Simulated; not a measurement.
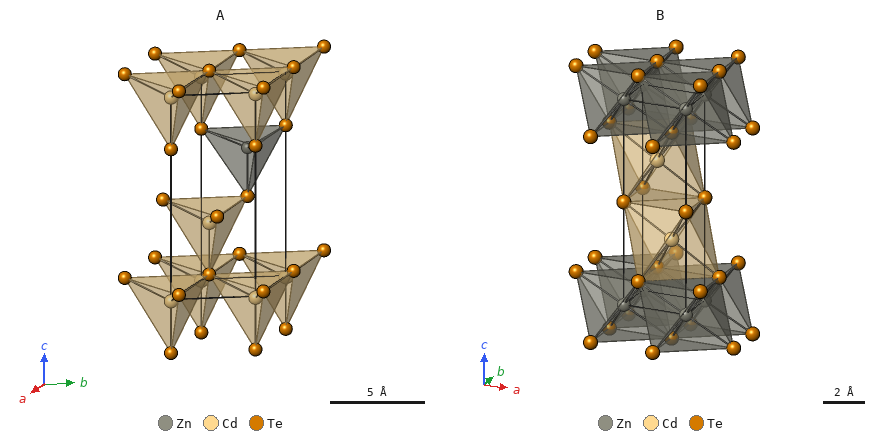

Two structures of ZnCd$_{2}$Te$_{3}$, each relaxed to rest (conventional cells in solid outline, small ones repeated, not to one scale). Method: DFT PBE, scalar-relativistic, plane waves, PAW, without spin polarisation.

What structure does each panel show?

Answer. A: 6 atoms a cell on a primitive hexagonal lattice, P3m1. B: 6 atoms a cell on a primitive hexagonal lattice, P-3m1.

A or B: which is lower in energy?

Answer. A is lower, by 211 meV/atom at this level of theory (energies at zero smearing). Volumes: A 34.0, B 27.1 Å³/atom.

One or both may be structure types tried for this composition rather than known phases.

Timing: of two timed runs behind this (PBE cell relaxation), the shorter took 3.1 min of wall time and the longer 5.6 min, on one thread of Arm Neoverse V2. Shared hosts; development build.
